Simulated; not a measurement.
GW calculation of LiF (part 1 of 2)

System: LiF (P6₃mc, 4 atoms in the cell).
Method: G0W0 on HSE06, plane waves, PAW, no spin polarisation (unnamed code).

The structure was built on a prototype by a generator. The geometry comes from this level: r2SCAN. It belongs to a series of runs on one base structure; here: starting point. Figures and captions count atoms from 1; the log counts them from 0 in places.

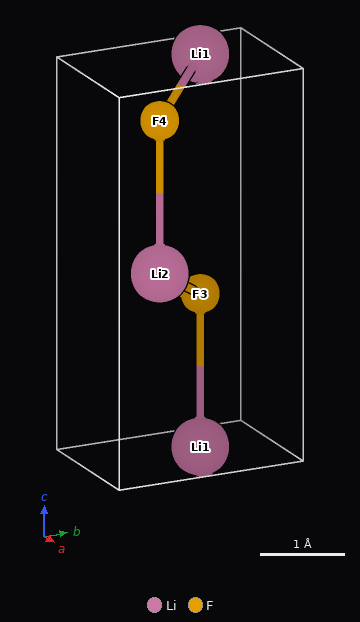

Figure 1. The structure as given in the input (ball-and-stick view of the cell of the calculation, seen slightly off an axis; atoms are numbered from 1 in the order of the input).

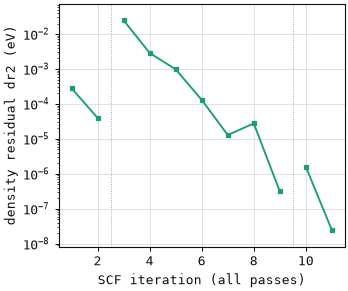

Figure 2. Convergence of the self-consistent field: density residual dr2 against the SCF iteration. The run starts with a semilocal functional; after that each stretch between dotted lines is one SCF of the hybrid functional between two exact rebuilds of the exchange operator by the outer loop. Early passes are stopped at a loose threshold. The passes take 2, 7 and 2 iterations.

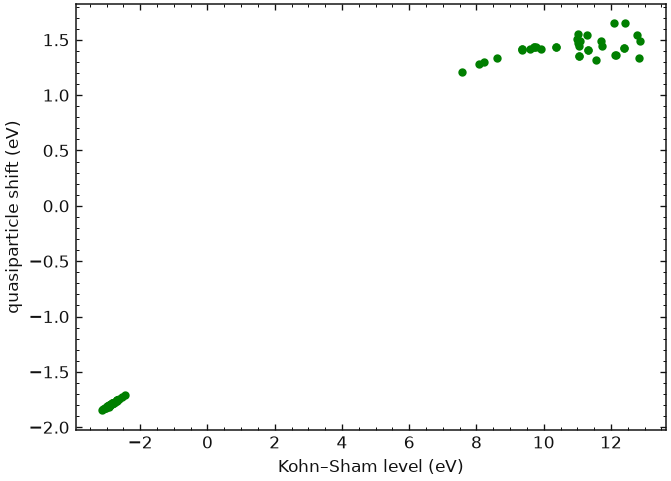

Figure 3. Quasiparticle corrections (linearised) against the Kohn–Sham levels, for the bands and k-points computed. On this mesh the gap goes from 10.03 to 12.93 eV.

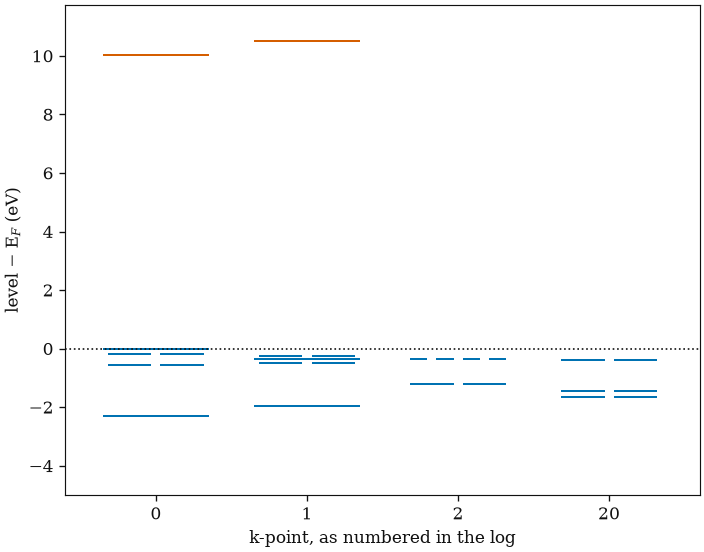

Figure 4. Kohn–Sham levels near the Fermi level (dotted) at the few k-points that the log prints; levels within 0.02 eV of each other stand side by side. Among these points the highest filled and lowest empty levels are 10.03 eV apart, which is the gap on the mesh.

The input that produced these results follows, with the program's output.

The input
```yaml
crystal:
  lattice:
    - [3.0810126255, 0.0, 0.0]
    - [-1.5405063128, 2.6682352031, 0.0]
    - [0.0, 0.0, 4.7853430406]
  atoms:
    - { symbol: Li, position: [0.3333333333, 0.6666666667, -0.0074305281] }
    - { symbol: Li, position: [0.6666666667, 0.3333333333, 0.4925694719] }
    - { symbol: F, position: [0.3333333333, 0.6666666667, 0.3824305281] }
    - { symbol: F, position: [0.6666666667, 0.3333333333, 0.8824305281] }
kpoints:
  mp_grid: { grid: [6, 6, 4] }
hamiltonian:
  xc: hse06
scf:
  occupations: { method: fixed }
gw:
  n_empty_bands: 147
  ecut_chi: 140
  qp_bands: [v2, c2]
  qp_kpoints: band_edges
  screening: { model: contour_deformation }
```

Command:
```bash
dft run input.yaml --threads 2 --pin off --max-ram 3686MiB --backend cpu --events-out ev --progress --plain --runs-dir out
```

Output
```
Engine: dft, aarch64-unknown-linux-gnu
Pseudopotentials: kind: paw
Pseudopotential: Li, paw, valence charge 3, recommended cutoff 420 eV (normal), Li.paw
Pseudopotential: F, paw, valence charge 7, recommended cutoff 420 eV (normal), F.paw
Functional definition: HSE06
  parameter a = 0.25
  parameter omega = 0.11/bohr
  exchange = pbe_x - a*pbe_x_sr(omega) + a*exact_x_sr(omega)
  correlation = pbe_c
davidson cushion auto → on  (no smearing: the cushion is to keep the highest requested band from converging to the state above it; pin scf.eigensolver.cushion to override)
Crystal: 4 atoms, lattice volume = 39.340 Å³
Basis set: ecut = 420 eV, 759 PW (Γ)
Bands: 14, of which v1, the nominal top of the filled ones, is band 10 counted from 1 (9 counted from 0)
Symmetry: 12 space group operations
Space group: P63mc (ITA 186), of the structure as read, at distance tolerance 3.4e-5 Å
k-points: 21 of 144 (time reversal used)
Non-local potential: Li, projectors of the file, l = 0: 3, l = 1: 2, l = 2: 1
Non-local potential: F, projectors of the file, l = 0: 2, l = 1: 2, l = 2: 1
PAW form: soft (Blöchl's): semilocal exchange-correlation on the pseudo side does not see the compensation charge
PAW frozen core: F, regenerated for the run's functional, and the local potential with it (the file was generated under x = pbe(κ = 0.804, μ = 0.2195149727645171), c = pbe(β = 0.06672455060314922))
PAW one-centre angular grid: Li, 110 points (default); XC on 96 Gauss nodes
PAW one-centre angular grid: F, 110 points (default); XC on 64 Gauss nodes
Initial density: superposition of atomic densities (neutral atoms: chi_scale 0, normalization atom), corrected by the library's trained network
Initial wavefunctions: pseudopotential atomic-orbital guess
Functional: x = pbe(κ = 0.804, μ = 0.2195149727645171), c = pbe(β = 0.06672455060314922), warm-up for x = pbe(κ = 0.804, μ = 0.2195149727645171) + 0.25 (exact − pbe) at short range (hse, ω = 0.20786987370883472 Å⁻¹), c = pbe(β = 0.06672455060314922); HSE06 as pw.x's `hse` composes it (authors' and Libxc's form: `xc: wpbeh`)
SCF iter   1: F=—  HF=-2032.350123 eV  |F-HF|=—  |Δ(HF+E_count)|=         —  Δρ=1.04e-3  dr2=2.82e-4  ethr=1.77e-3  ⟨swp⟩=2.0  Hψ=2149  notcnv=0
preconditioner: auto → none  [insulator: Δε(μ)=7.849 eV  Ē_g=18.915 eV  n_scr=8 (ndim 8)  ℏωp=23.7 eV  f_vac=0.081]
SCF iter   2: F=-2032.350264 eV  HF=-2032.350232 eV  |F-HF|=3.23e-5  |Δ(HF+E_count)|=   1.09e-4  Δρ=5.03e-4  dr2=3.99e-5  ethr=1.41e-6  ⟨swp⟩=4.0  Hψ=955  notcnv=0
SCF 1 stopped early in 2 iterations: F = -2032.350264 eV  dr2 = 3.99e-5
  greatest PAW one-centre occupation: 1.000 electrons in one spin orbital (limit 2), on the Li atom at site 1 (counted from 0), in its partial waves of l = 0
Initial density: handed on by an earlier stage of this run
Initial wavefunctions: those handed on with the density
Functional: x = pbe(κ = 0.804, μ = 0.2195149727645171) + 0.25 (exact − pbe) at short range (hse, ω = 0.20786987370883472 Å⁻¹), c = pbe(β = 0.06672455060314922); HSE06 as pw.x's `hse` composes it (authors' and Libxc's form: `xc: wpbeh`)
Exchange kernel: α = 0.2500, screened, ω = 0.2079 Å⁻¹, Wigner–Seitz truncation, v(0) = 1042.7578 eV·Å³, q-mesh 6×6×4, nearest image of the exchange supercell L = 18.49 Å, pair-density grid 15×15×24, without the augmentation charges, whose exchange is taken in its separable form by FFT convolution over the k-point mesh (sized by the pseudopotential files, 18×18×32 at the most), smooth part of the exact exchange by density-matrix convolution
Frozen-core exchange: fock
SCF iter   1: F=—  HF=-2032.239122 eV  |F-HF|=—  |Δ(HF+E_count)|=         —  Δρ=7.78e-3  dr2=2.47e-2  ethr=2.00e-6  ⟨swp⟩=5.8  Hψ=1412  notcnv=0
preconditioner: auto → none  [insulator: Δε(μ)=10.120 eV  Ē_g=21.762 eV  n_scr=8 (ndim 8)  ℏωp=23.7 eV  f_vac=0.079]
SCF iter   2: F=—  HF=-2032.232285 eV  |F-HF|=—  |Δ(HF+E_count)|=   6.84e-3  Δρ=5.02e-3  dr2=2.88e-3  ethr=2.00e-6  ⟨swp⟩=4.0  Hψ=1128  notcnv=0
SCF iter   3: F=—  HF=-2032.236043 eV  |F-HF|=—  |Δ(HF+E_count)|=   3.76e-3  Δρ=1.99e-3  dr2=9.77e-4  ethr=2.00e-6  ⟨swp⟩=3.2  Hψ=912  notcnv=0
SCF iter   4: F=—  HF=-2032.235716 eV  |F-HF|=—  |Δ(HF+E_count)|=   3.27e-4  Δρ=6.61e-4  dr2=1.31e-4  ethr=2.00e-6  ⟨swp⟩=2.0  Hψ=672  notcnv=0
iter 5 solved again at ethr=6.13e-10 eV; its pass at ethr=4.82e-7 eV (dr2=1.23e-7 eV) is discarded
SCF iter   5: F=—  HF=-2032.235682 eV  |F-HF|=—  |Δ(HF+E_count)|=   3.43e-5  Δρ=3.47e-5  dr2=1.29e-5  ethr=6.13e-10  ⟨swp⟩=4.1  Hψ=1794  notcnv=0  defer=1
eigensolver tolerance schedule calibrated: the retry pair's looser diagonalisation under-reported the residual by θ = 0.36 (0.12/decade); ethr = c·dr2/N_el runs at the constant in force after the calibration composes with the one it found (an armed cap, an earlier calibration), c = 6.6e-2
SCF iter   6: F=—  HF=-2032.235782 eV  |F-HF|=—  |Δ(HF+E_count)|=   1.00e-4  Δρ=3.34e-4  dr2=2.77e-5  ethr=6.13e-10  ⟨swp⟩=4.8  Hψ=1297  notcnv=0
SCF iter   7: F=-2032.235772 eV  HF=-2032.235772 eV  |F-HF|=3.68e-9  |Δ(HF+E_count)|=   9.57e-6  Δρ=4.18e-6  dr2=3.14e-7  ethr=6.13e-10  ⟨swp⟩=4.7  Hψ=1162  notcnv=0
SCF 2 stopped early in 7 iterations: F = -2032.235772 eV  dr2 = 3.14e-7
hybrid outer 1: dexx = +4.987e-3 eV, tail = 7.69e-6 eV
Exchange kernel: α = 0.2500, screened, ω = 0.2079 Å⁻¹, Wigner–Seitz truncation, v(0) = 1042.7578 eV·Å³, q-mesh 6×6×4, nearest image of the exchange supercell L = 18.49 Å, pair-density grid 15×15×24, without the augmentation charges, whose exchange is taken in its separable form by FFT convolution over the k-point mesh (sized by the pseudopotential files, 18×18×32 at the most), smooth part of the exact exchange by density-matrix convolution
Frozen-core exchange: fock
SCF iter   1: F=—  HF=-2032.235973 eV  |F-HF|=—  |Δ(HF+E_count)|=         —  Δρ=7.25e-5  dr2=1.59e-6  ethr=1.92e-7  ⟨swp⟩=3.0  Hψ=763  notcnv=0
preconditioner: auto → none  [insulator: Δε(μ)=10.028 eV  Ē_g=21.661 eV  n_scr=8 (ndim 8)  ℏωp=23.7 eV  f_vac=0.096]
iter 2 solved again at ethr=5.51e-11 eV; its pass at ethr=7.50e-9 eV (dr2=1.10e-8 eV) is discarded
SCF iter   2: F=-2032.235972 eV  HF=-2032.235972 eV  |F-HF|=2.59e-9  |Δ(HF+E_count)|=   4.52e-7  Δρ=9.95e-6  dr2=2.44e-8  ethr=5.51e-11  ⟨swp⟩=4.1  Hψ=1700  notcnv=0
eigensolver tolerance schedule: the retry pair's looser diagonalisation over-reported the residual by 0.14 of it (diagonalisation noise at 0.14 of the residual, at the tolerance the schedule requests for it); recorded, not acted on — ethr = c·dr2/N_el stays at c = 1.0e-1
SCF 3 converged in 2 iterations: F = -2032.235972 eV  dr2 = 2.44e-8
  greatest PAW one-centre occupation: 1.000 electrons in one spin orbital (limit 2), on the Li atom at site 0 (counted from 0), in its partial waves of l = 0
hybrid outer 2: dexx = +1.502e-7 eV, tail = 6.38e-8 eV, Δε = 1.35e-3 eV (about 1.28e-4 eV left of the loop's levels)
NSCF: frozen V_eff on 21 k-points
Exchange-term sweep: 0 of 21 (spin, k) points
Exchange-term sweep: 2 of 21 (spin, k) points
Exchange-term sweep: 3 of 21 (spin, k) points
Exchange-term sweep: 4 of 21 (spin, k) points
Exchange-term sweep: 5 of 21 (spin, k) points
Exchange-term sweep: 6 of 21 (spin, k) points
Exchange-term sweep: 7 of 21 (spin, k) points
Exchange-term sweep: 8 of 21 (spin, k) points
Exchange-term sweep: 9 of 21 (spin, k) points
Exchange-term sweep: 10 of 21 (spin, k) points
Exchange-term sweep: 11 of 21 (spin, k) points
Exchange-term sweep: 12 of 21 (spin, k) points
Exchange-term sweep: 13 of 21 (spin, k) points
Exchange-term sweep: 14 of 21 (spin, k) points
Exchange-term sweep: 15 of 21 (spin, k) points
Exchange-term sweep: 16 of 21 (spin, k) points
Exchange-term sweep: 17 of 21 (spin, k) points
Exchange-term sweep: 18 of 21 (spin, k) points
Exchange-term sweep: 19 of 21 (spin, k) points
Exchange-term sweep: 20 of 21 (spin, k) points
Exchange-term sweep: 21 of 21 (spin, k) points
G₀W₀ screening: q 1/21
G₀W₀ screening: q 2/21 (q-point 17)
G₀W₀ screening: q 3/21 (q-point 5)
G₀W₀ screening: q 4/21 (q-point 8)
G₀W₀ screening: q 5/21 (q-point 14)
G₀W₀ screening: q 6/21 (q-point 16)
G₀W₀ screening: q 7/21 (q-point 18)
G₀W₀ screening: q 8/21 (q-point 4)
G₀W₀ screening: q 9/21 (q-point 6)
G₀W₀ screening: q 10/21 (q-point 7)
G₀W₀ screening: q 11/21 (q-point 9)
G₀W₀ screening: q 12/21 (q-point 11)
G₀W₀ screening: q 13/21
G₀W₀ screening: q 14/21 (q-point 15)
G₀W₀ screening: q 15/21 (q-point 20)
G₀W₀ screening: q 16/21 (q-point 10)
G₀W₀ screening: q 17/21 (q-point 12)
G₀W₀ screening: q 18/21 (q-point 2)
G₀W₀ screening: q 19/21
G₀W₀ screening: q 20/21 (q-point 21)
G₀W₀ screening: q 21/21 (q-point 3)
G₀W₀ self-energy: k 1/18
G₀W₀ self-energy: k 2/18
G₀W₀ self-energy: k 3/18
G₀W₀ self-energy: k 4/18
G₀W₀ self-energy: k 5/18
G₀W₀ self-energy: k 6/18
G₀W₀ self-energy: k 7/18
G₀W₀ self-energy: k 8/18
G₀W₀ self-energy: k 9/18
G₀W₀ self-energy: k 10/18
G₀W₀ self-energy: k 11/18
```

The unnamed-code run behind this (4 atoms in its input) needed 2.9 min of wall time on 2 threads of Arm Neoverse V1, with a peak memory of 0.85 GiB. The host was shared, and the unnamed code was a development build.
